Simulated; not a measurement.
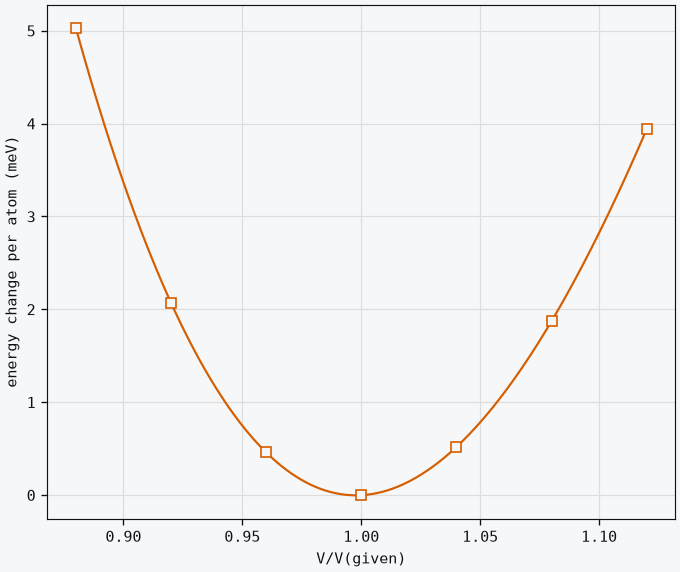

Plotted: energy change per atom against V/V(given) for Li, space group Fd-3m (No. 227).

Starting cell:
```cif
data_structure
_symmetry_space_group_name_H-M 'P 1'
_symmetry_Int_Tables_number 1
_cell_length_a 4.2941
_cell_length_b 4.2941
_cell_length_c 4.2941
_cell_angle_alpha 60.000
_cell_angle_beta 60.000
_cell_angle_gamma 60.000
_cell_volume 55.99
loop_
_atom_site_label
_atom_site_type_symbol
_atom_site_fract_x
_atom_site_fract_y
_atom_site_fract_z
_atom_site_occupancy
Li1 Li 0.12500 0.12500 0.12500 1
Li2 Li 0.87500 0.87500 0.87500 1
```

Calculation: plane-wave DFT, scalar-relativistic PAW made under PBE with cores redone for the functional, no dispersion; the given relaxed cell is scaled uniformly, energy at zero smearing counts from the unscaled cell, pressure at the given Fermi-Dirac smearing is positive in compression. Level: BLYP, no spin polarisation.

| setting | value |
| --- | --- |
| wave cutoff | 420 eV |
| smearing width | 0.1 eV |
| k mesh | 10×10×10 |

V(given) is 27.99 Å³/atom.

This calculation gives: equilibrium volume 27.93 Å³/atom and bulk modulus 3.52 GPa.

Now the level changes from BLYP to revPBE, each curve being scaled from that level's own relaxed cell. Predict the effect.

The equilibrium volume falls from 27.93 to 27.21 Å³/atom (−2.6 %) and the bulk modulus rises from 3.52 to 5.04 GPa (+43 %).

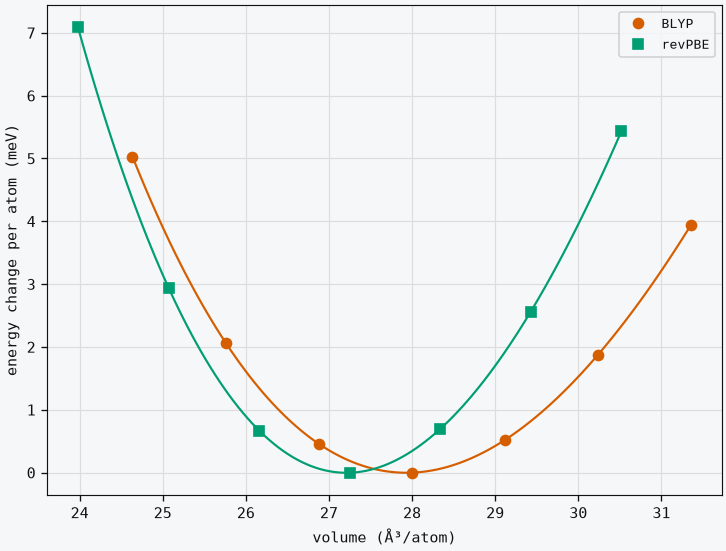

The two results together.

V0 and the bulk modulus come from third-order Birch–Murnaghan fits.

Wall-clock times with 2 atoms in the input: BLYP equation of state (7 runs), 0.63 to 0.85 s each on 2 threads of Arm Neoverse V1; revPBE equation of state (7 runs), 0.79 to 1.3 s each on 2 threads of AMD EPYC 7R43 (Zen 3). Each time covers all that its run computed. The hosts were shared with other jobs. The program was a development build.
